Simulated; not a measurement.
**Run report: PbSe, band-structure calculation**

System: PbSe (P6₃mc, 4 atoms in the cell).
Method: DFT, PBE, plane waves, PAW, no spin polarisation.

The structure was built on a prototype by a generator. The geometry comes from this level: r2SCAN (a point of a series of strains). It belongs to a series of runs on one base structure; here: uniaxial_z strain +1.5%. Figures and captions count atoms from 1; the log counts them from 0 in places.

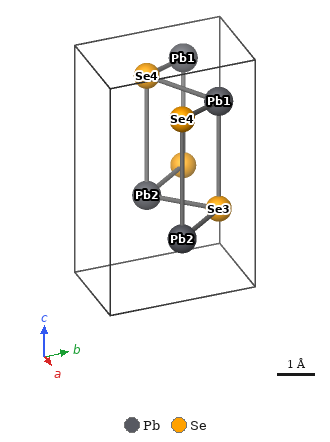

*The structure (ball-and-stick view of the cell of the calculation, repeated 2 × 1 × 1, seen slightly off an axis; atoms are numbered from 1 in the order of the input). An atom can appear more than once, as a periodic image.*

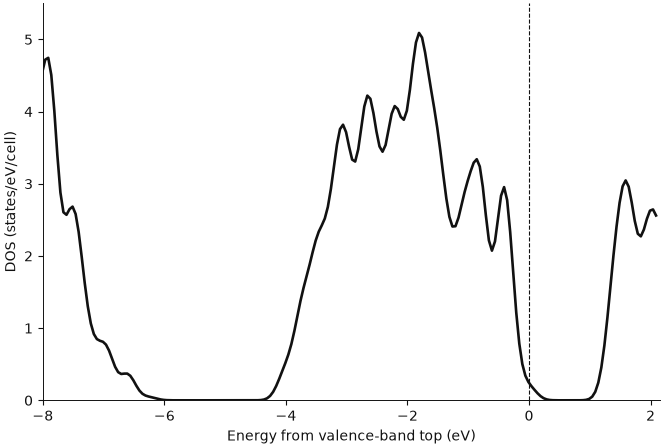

*Density of states (the curve is built from the levels of the k mesh with Gaussians 0.3 eV wide, which also blur the band edges), with energies from the valence-band top.*

There is a gap of 1.28 eV on the k-point mesh. The curves stop near 1.5 eV above the Fermi level, where the computed bands end. Small ripples come from the finite k-point mesh.

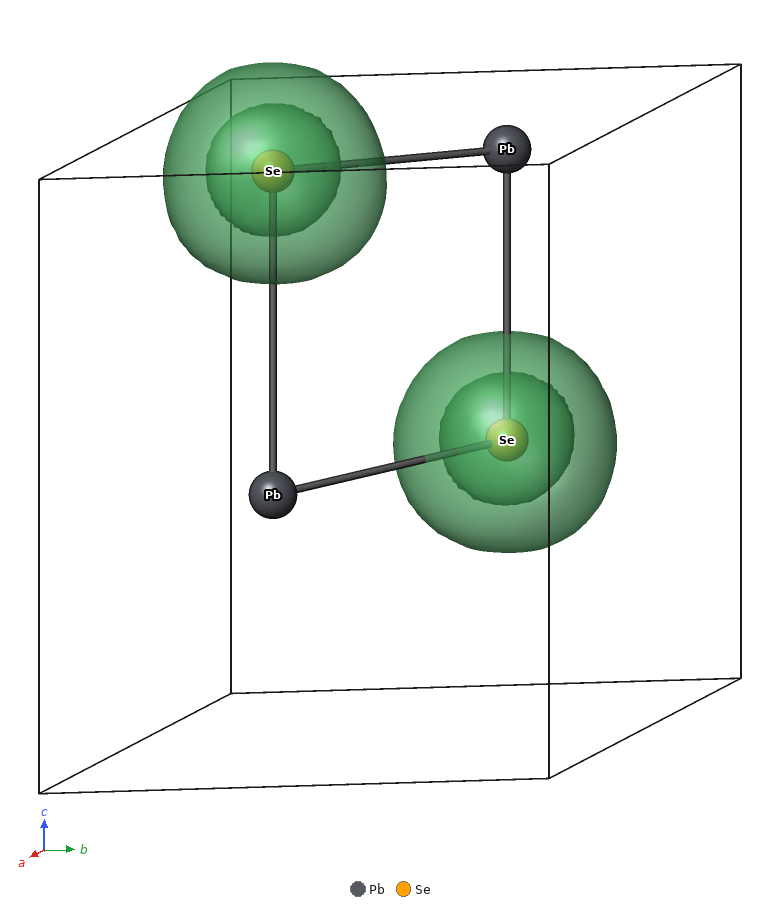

*Isosurface of the electron localisation function at 0.75 (green), seen slightly off an axis. Core shells and regions of very low density are left out. Sticks mark near contacts. The outline is the cell set on symmetry axes.*

Values along some short contacts: Pb–Se (2.98 Å): the ELF peaks at about 0.80 in the valence shell of Se, 0.9 Å from its nucleus, and drops to about 0.25 between the two atoms. Pb–Se (3.32 Å): the ELF peaks at about 0.80 in the valence shell of Se, 0.9 Å from its nucleus, and drops to about 0.20 between the two atoms. In a PAW calculation such maps are meaningful between the atoms, not at the nuclei.

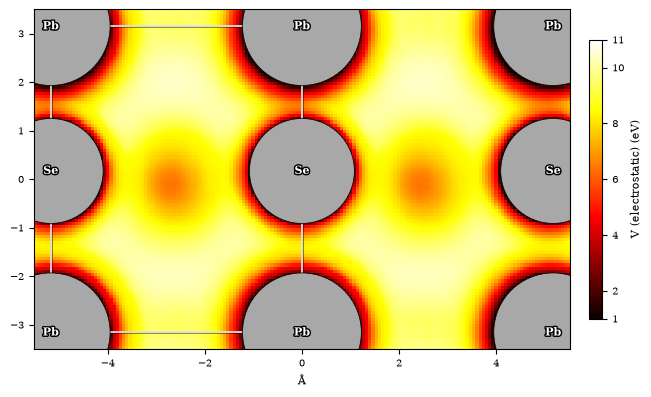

*Electrostatic potential (local pseudopotential plus Hartree) felt by an electron on the (100) plane of the conventional cell. Grey discs, where drawn, cover atomic cores.*

Outside the cores the potential energy rises away from the atoms and is highest about 1.9 Å from the nearest atoms; outside the discs it spans about 9 eV, and its zero is arbitrary.

The input that produced these results follows, with the program's output.

## Input file
```yaml
crystal:
  lattice:
    - [5.174144345, 0.0, 0.0]
    - [-2.5870721725, 4.4809404456, 0.0]
    - [0.0, 0.0, 6.3079965879]
  atoms:
    - { symbol: Pb, position: [0.3333333333, 0.6666666667, -0.075950822] }
    - { symbol: Pb, position: [0.6666666667, 0.3333333333, 0.424049178] }
    - { symbol: Se, position: [0.3333333333, 0.6666666667, 0.450950822] }
    - { symbol: Se, position: [0.6666666667, 0.3333333333, 0.950950822] }
kpoints:
  mp_grid: { grid: [6, 6, 4] }
  band_path:
    path:
      - [0.0, 0.0, 0.0]
      - [0.5, 0.0, 0.0]
      - [0.3333333333, 0.3333333333, 0.0]
      - [0.0, 0.0, 0.5]
      - [0.5, 0.0, 0.5]
      - [0.3333333333, 0.3333333333, 0.5]
    npoints: 1
hamiltonian:
  xc: pbe
scf:
  occupations: { method: fermi_dirac, width: 0.02 }
  n_extra_bands: 5
output:
  forces: true
  stress: true
  eigenvalues: true
  write_density: true
  write_potential: true
  elf: true
  volumetric_format: npy
```

Run as:
```bash
dft run input.yaml --threads 4 --pin off --max-ram 4608MiB --backend cpu --events-out ev --progress --plain --runs-dir out
```

## What the program printed
```
scf.n_extra_bands = 5 over 30 filled bands (N_el = 60.0): the run solves 35 bands
Engine: dft, x86_64-unknown-linux-gnu
Pseudopotentials: kind: paw
Pseudopotential: Pb, paw, valence charge 14, recommended cutoff 420 eV (normal), Pb.paw
Pseudopotential: Se, paw, valence charge 16, recommended cutoff 420 eV (normal), Se.paw
Functional definition: PBE
  parameter kappa = 0.804
  parameter beta = 0.06672455060314922
  exchange = pbe_x(kappa = kappa, mu = beta*pi^2/3)
  correlation = pbe_c(beta = beta)
Crystal: 4 atoms, lattice volume = 146.251 Å³
Basis set: ecut = 420 eV, 2859 PW (Γ), exchange–correlation on 72×72×90 points (8 copies of the dense FFT grid, shifted against one another)
Bands: 35, of which v1, the nominal top of the filled ones, is band 30 counted from 1 (29 counted from 0)
Symmetry: 12 space group operations
Space group: P63mc (ITA 186), of the structure as read, at distance tolerance 5.3e-5 Å
k-points: 21 of 144 (time reversal used)
Non-local potential: Pb, projectors of the file, l = 0: 2, l = 1: 2, l = 2: 2, l = 3: 2
Non-local potential: Se, projectors of the file, l = 0: 2, l = 1: 2, l = 2: 3, l = 3: 1
PAW form: soft (Blöchl's): semilocal exchange-correlation on the pseudo side does not see the compensation charge
PAW one-centre angular grid: Pb, 590 points (default); XC on 64 Gauss nodes
PAW one-centre angular grid: Se, 590 points (default); XC on 64 Gauss nodes
Initial density: superposition of atomic densities (neutral atoms: chi_scale 0, normalization atom), corrected by the library's trained network
Initial wavefunctions: pseudopotential atomic-orbital guess
Functional: x = pbe(κ = 0.804, μ = 0.2195149727645171), c = pbe(β = 0.06672455060314922)
SCF iter   1: F=—  HF=-34752.922811 eV  |F-HF|=—  |Δ(HF+E_count)|=         —  Δρ=1.16e-3  dr2=3.82e-3  ethr=1.77e-3  ⟨swp⟩=8.1  Hψ=3166  notcnv=0
preconditioner: auto → Resta (q_TF=auto, 2.352 Å⁻¹)  ε∞=3.0  [insulator: Δε(μ)=1.298 eV  Ē_g=13.905 eV  σ=0.020 eV  W_gap=1.00  n_scr=22 (ndim 8)  ℏωp=19.4 eV  f_vac=0.179  D(μ)=0.00/eV (n_scr^D=0)  ε∞_Penn≈3.0]
SCF iter   2: F=—  HF=-34752.920676 eV  |F-HF|=—  |Δ(HF+E_count)|=   2.13e-3  Δρ=6.23e-4  dr2=9.33e-4  ethr=6.37e-6  ⟨swp⟩=2.0  Hψ=1399  notcnv=0  defer=13
SCF iter   3: F=—  HF=-34752.921080 eV  |F-HF|=—  |Δ(HF+E_count)|=   4.04e-4  Δρ=2.11e-4  dr2=1.54e-4  ethr=1.55e-6  ⟨swp⟩=3.0  Hψ=1374  notcnv=0  defer=13
SCF iter   4: F=—  HF=-34752.921160 eV  |F-HF|=—  |Δ(HF+E_count)|=   7.94e-5  Δρ=8.99e-5  dr2=2.97e-5  ethr=2.57e-7  ⟨swp⟩=2.7  Hψ=1243  notcnv=0  defer=13
SCF iter   5: F=—  HF=-34752.921194 eV  |F-HF|=—  |Δ(HF+E_count)|=   3.38e-5  Δρ=3.38e-5  dr2=2.86e-6  ethr=4.94e-8  ⟨swp⟩=2.8  Hψ=1123  notcnv=0  defer=13
SCF iter   6: F=—  HF=-34752.921197 eV  |F-HF|=—  |Δ(HF+E_count)|=   3.52e-6  Δρ=1.41e-5  dr2=4.50e-7  ethr=4.77e-9  ⟨swp⟩=2.0  Hψ=1345  notcnv=0  defer=13
SCF iter   7: F=-34752.921200 eV  HF=-34752.921199 eV  |F-HF|=1.98e-7  |Δ(HF+E_count)|=   2.40e-6  Δρ=3.14e-6  dr2=2.31e-8  ethr=1.67e-10  ⟨swp⟩=12.8  Hψ=5610  notcnv=0
SCF 1 converged in 7 iterations: F = -34752.921200 eV  dr2 = 2.31e-8
  Residual-converged pass: ⟨swp⟩=1.0  Hψ=819  notcnv=0  max |occ|·‖R‖ = 7.0e-9 eV (tolerance 1.0e-8 eV)  dr2=2.31e-8  dr2_onsite=7.12e-10  max |Δocc| = 1.1e-18
  greatest PAW one-centre occupation: 1.000 electrons in one spin orbital (limit 2), on the Se atom at site 3 (counted from 0), in its partial waves of l = 2
NSCF: frozen V_eff on 6 k-points
SCF converged after 7 iterations
Free energy (F): -34752.921200 eV
Harris-Foulkes:  -34752.921199 eV  (|F-HF|=1.98e-7)
Internal energy: -34752.921200 eV  (E = F + TS)
E sigma→0 (E₀):  -34752.921200 eV
Fermi energy:    6.646829 eV
--- Per-component energies (eV) ---
  E_band       = -1016.476394
  E_kinetic    = 810.374463
  E_local      = -8389.877508  (includes V_loc(G=0)·N_el)
  E_nonlocal   = -492.194591
  E_hartree    = 3870.049775
  E_xc         = -650.246231
  E_vxc        = -461.031825  (∫ρ·V_xc dr)
  E_paw        = -24629.196838  (= ΣΔE_a)
  E_vpaw       = -223.844338  (= ΣTr[D̂ρ^β])
  E_aug_tail   = -0.001219  (compensation charges beyond the density's cutoff)
  E_ewald      = -5271.829051
  E_smearing   = -0.000000  (= −TS)
  E_closure    = 0.000000  (closes the sum)
  Σ components = -34752.921200   (vs F -34752.921200, Δ=0.00e0)
--- Forces (eV/Å), atoms counted from 1 ---
  atom   1  Pb     0.00000000    -0.00000000     0.03181260
  atom   2  Pb     0.00000000     0.00000000     0.03181260
  atom   3  Se     0.00000000    -0.00000000    -0.03179982
  atom   4  Se     0.00000000     0.00000000    -0.03179982
  max |Σ_I F_I| component: 2.56e-5 eV/Å
--- Stress (GPa, compression-positive) ---
        0.615905      -0.000000       0.000000
       -0.000000       0.615905      -0.000000
        0.000000      -0.000000       0.192274
  P = ⅓ Tr σ = 0.4747 GPa (4.747 kbar)
--- Band table (eV; the first three rows and the last of 21) ---
  k-point 0: bands = ["-40.9341", "-40.9341", "-40.9341", "-40.9341", "-40.9295", "-40.9294", "-40.9289", "-40.9289", "-40.9288", "-40.9288", "-10.7737", "-10.7005", "-10.7005", "-10.6996", "-10.6996", "-10.6925", "-10.6925", "-10.6865", "-10.6621", "-10.6621", "-6.9395", "-5.8116", "-1.2080", "-0.2587", "1.9181", "3.2317", "3.2317", "4.3787", "4.3787", "4.4489", "7.8426", "7.8426", "9.2420", "9.2420", "10.6031"]
  k-point 1: bands = ["-40.9341", "-40.9341", "-40.9341", "-40.9341", "-40.9295", "-40.9294", "-40.9289", "-40.9289", "-40.9288", "-40.9288", "-10.7563", "-10.7059", "-10.7059", "-10.7025", "-10.7025", "-10.6942", "-10.6827", "-10.6827", "-10.6640", "-10.6640", "-6.8066", "-6.0127", "-1.2843", "-0.6060", "2.8157", "3.3869", "3.3869", "4.2025", "4.2025", "5.0785", "7.8949", "7.8949", "8.8066", "8.8635", "8.8635"]
  k-point 2: bands = ["-40.9341", "-40.9341", "-40.9341", "-40.9341", "-40.9295", "-40.9295", "-40.9288", "-40.9288", "-40.9288", "-40.9288", "-10.7204", "-10.7204", "-10.7068", "-10.7068", "-10.7068", "-10.7068", "-10.6709", "-10.6709", "-10.6709", "-10.6709", "-6.4437", "-6.4437", "-1.1158", "-1.1158", "3.7823", "3.7823", "3.7823", "3.7823", "4.6971", "4.6971", "8.2396", "8.2396", "8.2396", "8.2396", "8.4557"]
  k-point 20: bands = ["-40.9341", "-40.9341", "-40.9341", "-40.9341", "-40.9294", "-40.9294", "-40.9288", "-40.9288", "-40.9288", "-40.9288", "-10.7236", "-10.7236", "-10.7011", "-10.7011", "-10.6935", "-10.6935", "-10.6766", "-10.6766", "-10.6758", "-10.6758", "-6.0637", "-6.0637", "-2.2954", "-2.2954", "2.7281", "2.7281", "4.7802", "4.7802", "6.0068", "6.0068", "7.2872", "7.2872", "8.5138", "8.5138", "10.2855"]
```

## File bands.tsv
```
# k_distance	band_0	band_1	band_2	band_3	band_4	band_5	band_6	band_7	band_8	band_9	band_10	band_11	band_12	band_13	band_14	band_15	band_16	band_17	band_18	band_19	band_20	band_21	band_22	band_23	band_24	band_25	band_26	band_27	band_28	band_29	band_30	band_31	band_32	band_33	band_34
# fermi_ev = 6.646829
# lock_threshold_ev = 1e-6
# [0, 0, 0] at k_distance = 0.000000
# [0.5, 0, 0] at k_distance = 0.701101
# [0.3333333333, 0.3333333333, 0] at k_distance = 1.105882
# [0, 0, 0.5] at k_distance = 2.056370
# [0.5, 0, 0.5] at k_distance = 2.757471
# [0.3333333333, 0.3333333333, 0.5] at k_distance = 3.162252
# levels_relative_to = fermi_ev
# free_energy_ev = -34752.921200
# largest_residual_norms_ev = 4.291e-4 3.299e-4 4.590e-4 3.714e-4 2.543e-4 3.493e-4 2.435e-4 2.909e-4 4.216e-4 3.164e-4 2.361e-4 2.911e-4 2.883e-4 2.590e-4 2.643e-4 2.868e-4 3.145e-4 2.490e-4 2.785e-4 3.043e-4 5.163e-4 6.070e-4 5.722e-4 6.531e-4 1.370e-3 1.744e-3 1.224e-3 1.650e-3 1.128e-3 1.402e-3 1.483e-3 1.718e-3 1.431e-3 1.687e-3 2.062e-3
0.000000	-47.580926	-47.580926	-47.580920	-47.580920	-47.576296	-47.576278	-47.575713	-47.575713	-47.575632	-47.575632	-17.420489	-17.347296	-17.347296	-17.346443	-17.346443	-17.339371	-17.339371	-17.333331	-17.308946	-17.308946	-13.586330	-12.458479	-7.854860	-6.905566	-4.728701	-3.415119	-3.415119	-2.268099	-2.268099	-2.197935	1.195807	1.195808	2.595121	2.595121	3.956289
0.701101	-47.580939	-47.580932	-47.580924	-47.580913	-47.576285	-47.576279	-47.575720	-47.575693	-47.575651	-47.575625	-17.411388	-17.377927	-17.346130	-17.340917	-17.336714	-17.332401	-17.331263	-17.330200	-17.317585	-17.305120	-12.990835	-12.567257	-8.607575	-8.224461	-4.079772	-4.044976	-3.217542	-2.670934	-2.521075	-1.218634	2.072255	2.613293	3.331259	3.510839	4.443120
1.105882	-47.580939	-47.580928	-47.580928	-47.580912	-47.576280	-47.576280	-47.575724	-47.575672	-47.575672	-47.575621	-17.395506	-17.395506	-17.348874	-17.343117	-17.331013	-17.328870	-17.328870	-17.326670	-17.326670	-17.303579	-12.747751	-12.747751	-8.504697	-8.504697	-4.586623	-3.648702	-3.648702	-3.051543	-1.006136	-1.006136	1.882220	1.882220	3.329818	3.647140	4.068806
2.056370	-47.580924	-47.580924	-47.580924	-47.580924	-47.576280	-47.576280	-47.575671	-47.575671	-47.575671	-47.575671	-17.367194	-17.367194	-17.353658	-17.353658	-17.353658	-17.353658	-17.317685	-17.317685	-17.317685	-17.317685	-13.090574	-13.090574	-7.762631	-7.762631	-2.864531	-2.864531	-2.864531	-2.864531	-1.949723	-1.949723	1.592741	1.592741	1.592741	1.592741	1.808906
2.757471	-47.580933	-47.580933	-47.580924	-47.580924	-47.576275	-47.576275	-47.575672	-47.575672	-47.575672	-47.575672	-17.372777	-17.372777	-17.346537	-17.346537	-17.342196	-17.342196	-17.323256	-17.323256	-17.320512	-17.320512	-12.758488	-12.758488	-8.838818	-8.838818	-3.427347	-3.427347	-2.326437	-2.326437	-1.305133	-1.305133	0.827695	0.827695	2.436476	2.436476	3.630774
3.162252	-47.580929	-47.580929	-47.580926	-47.580926	-47.576275	-47.576275	-47.575673	-47.575673	-47.575671	-47.575671	-17.370426	-17.370426	-17.347927	-17.347927	-17.340305	-17.340305	-17.323468	-17.323468	-17.322630	-17.322630	-12.710503	-12.710503	-8.942251	-8.942251	-3.918737	-3.918737	-1.866603	-1.866603	-0.640070	-0.640070	0.640414	0.640414	1.866951	1.866951	3.638700
```

## File rho_z.tsv
```
# z_ang	rho[e/angstrom^3]
# format = dft-planar-average/11
# lattice	5.174144345	0.000000000	0.000000000
# lattice	-2.587072172	4.480940446	0.000000000
# lattice	0.000000000	0.000000000	6.307996588
# sites	4
# site	82	0.000000000	2.987293630	-0.479097526
# site	82	2.587072172	1.493646815	2.674900768
# site	34	0.000000000	2.987293630	2.844596246
# site	34	2.587072172	1.493646815	5.998594540
0.000000	7.234102e-1
0.140178	4.573438e-1
0.280355	2.909206e-1
0.420533	1.955247e-1
0.560711	1.391167e-1
0.700889	1.020152e-1
0.841066	7.714641e-2
0.981244	6.214571e-2
1.121422	5.476051e-2
1.261599	5.439189e-2
1.401777	6.112706e-2
1.541955	7.695942e-2
1.682132	1.049481e-1
1.822310	1.507324e-1
1.962488	2.205107e-1
2.102666	3.197905e-1
2.242843	4.568242e-1
2.383021	6.449896e-1
2.523199	8.949812e-1
2.663376	1.162991e0
2.803554	1.304245e0
2.943732	1.190155e0
3.083909	8.867880e-1
3.224087	5.776534e-1
3.364265	3.629358e-1
3.504443	2.365959e-1
3.644620	1.639996e-1
3.784798	1.188372e-1
3.924976	8.818869e-2
4.065153	6.859062e-2
4.205331	5.755925e-2
4.345509	5.372390e-2
4.485686	5.678789e-2
4.625864	6.774209e-2
4.766042	8.915822e-2
4.906220	1.251813e-1
5.046397	1.823084e-1
5.186575	2.660364e-1
5.326753	3.829040e-1
5.466930	5.434595e-1
5.607108	7.627644e-1
5.747286	1.033700e0
5.887463	1.260609e0
6.027641	1.280263e0
6.167819	1.050582e0
```

## File v_z.tsv
```
# z_ang	v_es[eV]	v_tot[eV]
# format = dft-planar-average/11
# xc	pbe
# density_cutoff_ev	1680
# datasets	Pb=:simpson_from_first_knot:soft	Se=:simpson_from_first_knot:soft
# lattice	5.174144345	0.000000000	0.000000000
# lattice	-2.587072172	4.480940446	0.000000000
# lattice	0.000000000	0.000000000	6.307996588
# sites	4
# site	82	0.000000000	2.987293630	-0.479097526
# site	82	2.587072172	1.493646815	2.674900768
# site	34	0.000000000	2.987293630	2.844596246
# site	34	2.587072172	1.493646815	5.998594540
0.000000	8.168861e-1	-9.308520e0
0.140178	1.927957e0	-7.487603e0
0.280355	3.483796e0	-5.178859e0
0.420533	5.308335e0	-2.620460e0
0.560711	6.970267e0	-2.401668e-1
0.700889	8.089501e0	1.542997e0
0.841066	8.728723e0	2.750583e0
0.981244	9.084900e0	3.464918e0
1.121422	9.215159e0	3.669713e0
1.261599	9.151287e0	3.640266e0
1.401777	8.891646e0	3.319576e0
1.541955	8.429723e0	2.481590e0
1.682132	7.592881e0	1.036511e0
1.822310	6.199092e0	-1.085961e0
1.962488	4.357674e0	-3.720952e0
2.102666	2.505410e0	-6.385417e0
2.242843	1.104549e0	-8.541197e0
2.383021	2.662900e-1	-1.002886e1
2.523199	-1.542495e-1	-1.094095e1
2.663376	-3.181351e-1	-1.138736e1
2.803554	-2.969443e-1	-1.140633e1
2.943732	-7.642250e-2	-1.096935e1
3.083909	4.267576e-1	-1.000608e1
3.224087	1.314931e0	-8.466946e0
3.364265	2.655179e0	-6.383722e0
3.504443	4.384448e0	-3.908449e0
3.644620	6.191449e0	-1.375670e0
3.784798	7.604139e0	7.362793e-1
3.924976	8.453121e0	2.205359e0
4.065153	8.937110e0	3.177082e0
4.205331	9.175573e0	3.615700e0
4.345509	9.207567e0	3.674384e0
4.485686	9.044908e0	3.535561e0
4.625864	8.691707e0	2.970641e0
4.766042	8.074341e0	1.842078e0
4.906220	6.967005e0	5.711496e-2
5.046397	5.313475e0	-2.362547e0
5.186575	3.398282e0	-5.088645e0
5.326753	1.732411e0	-7.547003e0
5.466930	6.213943e-1	-9.364696e0
5.607108	1.557892e-2	-1.054907e1
5.747286	-2.616114e-1	-1.121782e1
5.887463	-3.296269e-1	-1.145101e1
6.027641	-2.156792e-1	-1.124847e1
6.167819	1.332886e-1	-1.055831e1
```

## Key numbers

```csv
quantity,value
outcome,converged
space group (tolerance 0.01 Å),P6₃mc (186)
electrons treated,60
free energy,−34752.9212 eV
Fermi energy,6.647 eV
gap on the k-point mesh,1.28 eV
pressure,0.47 GPa
largest force (length of the vector),0.032 eV/Å
hardware,"4 threads of Intel Xeon @ 2.50GHz (Skylake/Cascade Lake), 189 GiB of memory available, shared host"
wall time,7.3 s (CPU time 25 s)
peak memory,0.49 GiB
```

Spin–orbit coupling is left out, which matters for Pb.
